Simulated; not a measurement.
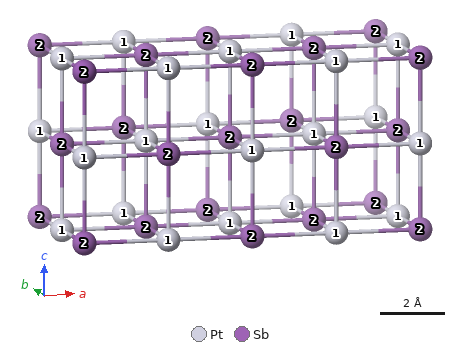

Reference structure: solid SbPt (built on the rocksalt type). A ball-and-stick model of the conventional cell (4 times the calculation's cell), repeated 2 × 1 × 1 with one cell outlined, seen slightly off an axis. Lengths and directions refer to the drawn axes.

Method: DFT PBEsol, scalar-relativistic, plane waves, PAW. (plane-wave cutoff 420 eV; k-point mesh 10 × 10 × 10; occupations gaussian; smearing width 0.05 eV; no spin polarisation)

The variant: All lengths are scaled by −0.7 % (volume −2.0 %), the atoms keeping their fractional coordinates. No relaxation follows.

**What is the effect?**

The energy rises by 4.0 meV per atom. Pressure: 0.1 GPa before, 3.1 GPa after. All forces vanish by symmetry. Among the bonded contacts that change: Pt–Sb 2.736 → 2.718 Å. The space group stays Fm-3m (No. 225).

Wall time of the runs with 2 atoms in the input: PBEsol single point, 1.3 s; PBEsol elastic-constant run, 12 s. They ran on 4 threads (processor not recorded). This isn't a like-for-like benchmark. The program was a development build.
